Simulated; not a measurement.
## Electronic structure of Fe2Pt3 in real space

Input

```
crystal:
  lattice:
    - [1.3736859868, 0.7930979909, 11.0850815988]
    - [-1.3736859868, 0.7930979909, 11.0850815988]
    - [0.0, -1.5861959319, 11.0850816024]
  atoms:
    - { symbol: Fe, position: [0.899092, 0.899092, 0.899092], spin: 3.31 }
    - { symbol: Fe, position: [0.100908, 0.100908, 0.100908], spin: 3.31 }
    - { symbol: Pt, position: [0.296032, 0.296032, 0.296032], spin: 0.37 }
    - { symbol: Pt, position: [0.5, 0.5, 0.5], spin: 0.37 }
    - { symbol: Pt, position: [0.703968, 0.703968, 0.703968], spin: 0.37 }
basis:
  ecutwfc: 420
kpoints:
  mp_grid: { grid: [18, 18, 18] }
  band_path:
    path:
      - [[0.0, 0.0, 0.0], [0.5, 0.5, 0.5], [0.82992074, 0.17007926, 0.5]]
      - [[0.5, -0.17007926, 0.17007926], [0.5, 0.0, 0.0], [0.0, 0.0, 0.0], [0.33503963, -0.33503963, 0.0]]
      - [[0.66496037, 0.0, 0.33503963], [0.5, 0.0, 0.5], [0.0, 0.0, 0.0]]
    npoints: 14
hamiltonian:
  xc: pbe
scf:
  occupations: { method: gaussian, width: 0.1 }
  n_extra_bands: 12
output:
  forces: true
  stress: true
  eigenvalues: true
  populations: true
  dos: { projected: true, de: 0.02, nscf_kmesh: { grid: [22, 22, 22] } }
  bader: true
  write_density: true
  write_potential: true
  elf: true
  volumetric_format: npy
magnetization:
  spin_polarized: true
checkpoint:
  read: start.run
  write: ck
  compress: false
  write_wavefunctions: false
  write_every: 100000
```

Command:

```sh
dft run input.yaml --threads 4 --pin off --max-ram 8192MiB --backend cpu --events-out ev --progress --plain --runs-dir out
```

Below, planes, directions and counts refer to the conventional cell (a = 2.75 Å, b = 2.75 Å, c = 33.26 Å, α = 90.00°, β = 90.00°, γ = 120.00°).

Space group R-3m; a structure generated by program, which may or may not match a known phase; spin-polarised.

Method: DFT PBE, scalar-relativistic, plane waves, PAW.

In a PAW calculation such maps are meaningful between the atoms, not at the nuclei.

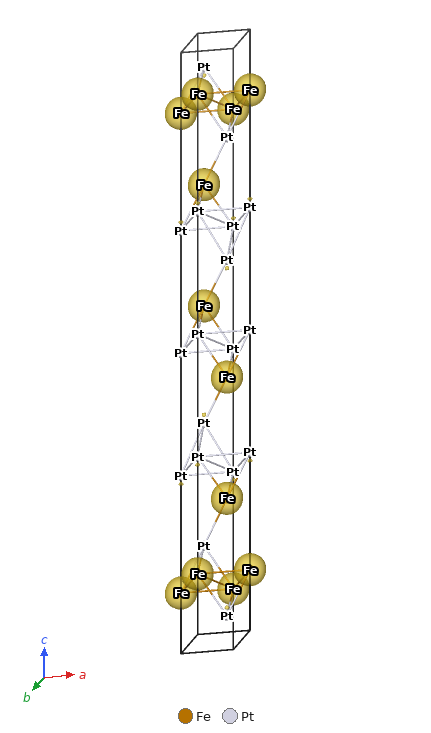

Figure 1. Isosurface of the magnetisation density (up minus down) at +0.2 e/Å³ (yellow), seen at an oblique angle. Sticks mark near contacts.

Which atoms carry the moments, and with what signs?

The largest spin moments sit on Fe: +3.0 μB (×6) in one cell of 15 atoms, with smaller moments on other sites: Pt (up to +0.34 μB): parallel main moments (a ferromagnetic arrangement) in this solution. The cell of the calculation (5 atoms) carries 6.9 μB of net spin moment.

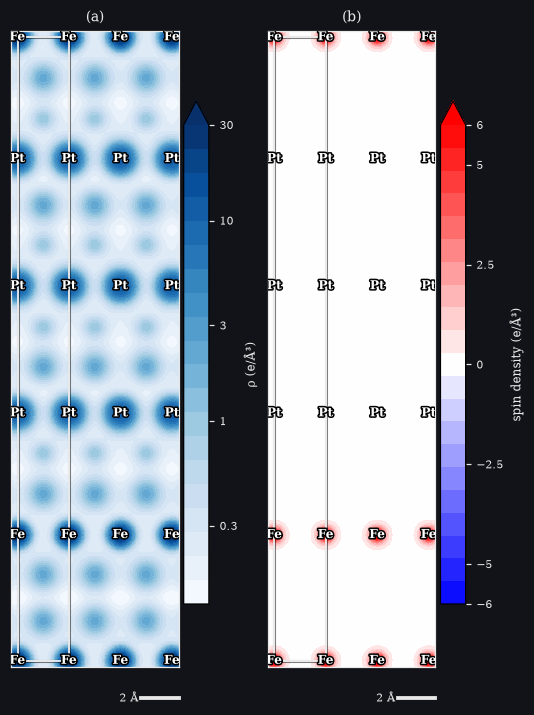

Figure 2. (a) valence electron density; (b) magnetisation density (up minus down) on the (100) plane of the conventional cell.

What do the fields say about this system?

- The section cuts through Fe and Pt sites.
- Atoms just off the plane (Fe, 0.8 Å away and Pt, 0.8 Å away) can leave unmarked features too.
- Fe–Fe (2.75 Å): ρ at the midpoint is about 0.22 e/Å³.
- Pt–Pt (2.75 Å): the density is about 0.4 e/Å³ at the midpoint.
- Between the atoms the lowest density in this plane is 0.12 e/Å³.

Metal or insulator at this level of theory?

It is metallic or semimetallic at this level of theory: no gap opens.

Which way does charge flow, and how much by Bader's partition?

Electrons move from Fe towards Pt. Bader charges: Fe +0.56 and Pt −0.52 to −0.30 e.

The run behind this (5 atoms in its input, 2 SCF iterations) took 84 s on 4 threads of Intel Xeon 6975P-C (Granite Rapids), with a peak memory of 3.2 GiB. The host was shared with other jobs. The program was a development build.
